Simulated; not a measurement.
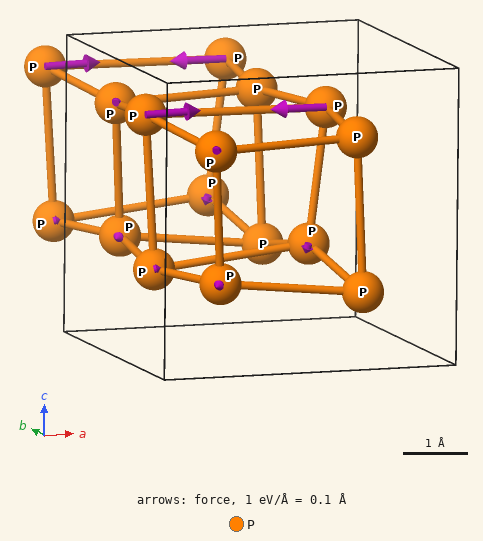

Starting geometry of solid P (a generated structure, set up in P1) (coarse preliminary run) with the computed forces as purple arrows. A ball-and-stick model of the cell of the calculation, repeated 1 × 2 × 1 with one cell outlined, seen slightly off an axis.

These are results of an electronic-structure code, DFT PBE, scalar-relativistic, plane waves, PAW, not measurements.

Input file:
```yaml
crystal:
  lattice:
    - [4.8283021098, -0.0282737953, -0.0081820746]
    - [-0.0282737953, 4.8432264388, -0.0716318099]
    - [-0.0081820746, -0.0716318099, 4.7553322498]
  atoms:
    - { symbol: P, position: [0.2921504147, 0.2967457647, 0.2602982457] }
    - { symbol: P, position: [0.2446270238, 0.214956732, 0.7224405786] }
    - { symbol: P, position: [0.22617484, 0.764978689, 0.23697503] }
    - { symbol: P, position: [0.1834673288, 0.7404593327, 0.7638415899] }
    - { symbol: P, position: [0.7621433864, 0.2412234407, 0.2186820218] }
    - { symbol: P, position: [0.7405455939, 0.2524291071, 0.7393057288] }
    - { symbol: P, position: [0.7483436582, 0.7450989731, 0.3004417186] }
    - { symbol: P, position: [0.8025477543, 0.7441079606, 0.7580150867] }
basis:
  ecutwfc: 420
kpoints:
  mp_grid: { grid: [4, 4, 4] }
hamiltonian:
  xc: pbe
scf:
  occupations: { method: gaussian, width: 0.2 }
  lower_state_search: "off"
output:
  forces: true
  stress: true
  eigenvalues: true
relax:
  adjacent_minimum: "off"
  f_tol: 0.025
  max_steps: 60
  cell: { stress_tol: 0.25 }
```

Launched with:
```bash
dft run input.yaml --threads 1 --pin off --max-ram 2048MiB --backend cpu --events-out ev --progress --plain --runs-dir out
```

### What follows when this structure is relaxed?

It isn't relaxed: the largest force vector, on P atoms, is 9.26 eV/Å. The final displacements follow the starting forces only in part (cosine between the two patterns 0.50). The atom that moves furthest relative to the cell is P1 (0.35 Å roughly along [−3 −1 1]). Cell: a 4.828 → 5.087 Å (+5.4 %), b 4.844 → 5.087 Å (+5.0 %), c 4.756 → 5.087 Å (+7.0 %), α 91.7° → 86.4°, β 90.2° → 93.6°, γ 90.7° → 93.6°. Volume +17.8 %. Among the contacts that change: P1–P5 2.297 → 2.817 Å, P3–P7 2.329 → 2.817 Å, P4–P8 1.840 → 2.312 Å, P2–P6 2.444 → 2.817 Å. Among the angles between lasting bonds that change: P1–P3–P7 78.7° → 97.7°, P1–P2–P6 85.1° → 97.7°, P2–P1–P5 87.2° → 97.7°. The space group (tolerance 0.01 Å) goes from P1 (No. 1) to R-3m (No. 166). After 8 accepted moves (11 points after the start) the energy has fallen by 339 meV per atom. The largest force component goes from 9.3 to 0.0017 eV/Å. The pressure goes from 18.06 to 0.03 GPa. The line search rejected the trial step at point 6 of the run, counted from 0. At 2 points the geometry stayed and the basis and grid were re-selected for the new cell (energy shift of 2.6 meV per atom at most each time).

Time and hardware: the PBE cell relaxation behind this (8 atoms in its input) needed 2.1 min on one thread of Arm Neoverse V2, with a peak memory of 0.38 GiB. The host was shared, and the program was a development build.
